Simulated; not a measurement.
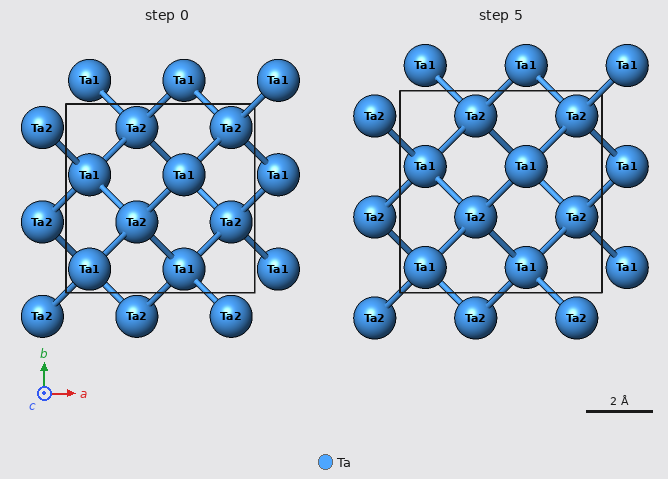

The structure of a crystal of Ta (a generated structure, set up in Fd-3m) before (left) and after (right) a relaxation, at one scale.

Style: ball-and-stick. Shown: the conventional cell (4 times the calculation's cell), along the c axis. Lengths and directions refer to the drawn axes.

Phase: diamond.

The calculation used DFT, BLYP, plane waves (420 eV) with PAW, scalar-relativistic. (plane-wave cutoff 420 eV; k-point mesh 9 × 9 × 9; occupations fermi dirac; smearing width 0.1 eV; no spin polarisation; cell and atoms relaxed; force threshold 0.01 eV/Å; at most 60 steps)

Describe what moved and what it gained.

Answer. The atoms keep their places relative to the cell (all moves are under 0.005 Å). The drawn cell changes as follows: a = b = c 5.800 → 6.205 Å (+7.0 %); the volume changes by +22.5 %. Some distances before and after: Ta1–Ta2 2.511 → 2.687 Å. The space group stays Fd-3m (No. 227). The energy falls by 268 meV per atom in 4 accepted moves (5 points after the start). All forces vanish by symmetry, so only the cell relaxes. Pressure: 18.13 GPa at the start and 0.04 GPa at the end. The SCF was repeated once at an unchanged geometry on a basis and grid sized afresh for the cell, which shifted the energy by 1.7 meV per atom at most. The run took 3.6 s on 2 threads of Intel(R) Xeon(R) Platinum 8375C CPU @ 2.90GHz (Ice Lake) (shared host), peak memory 0.41 GiB.
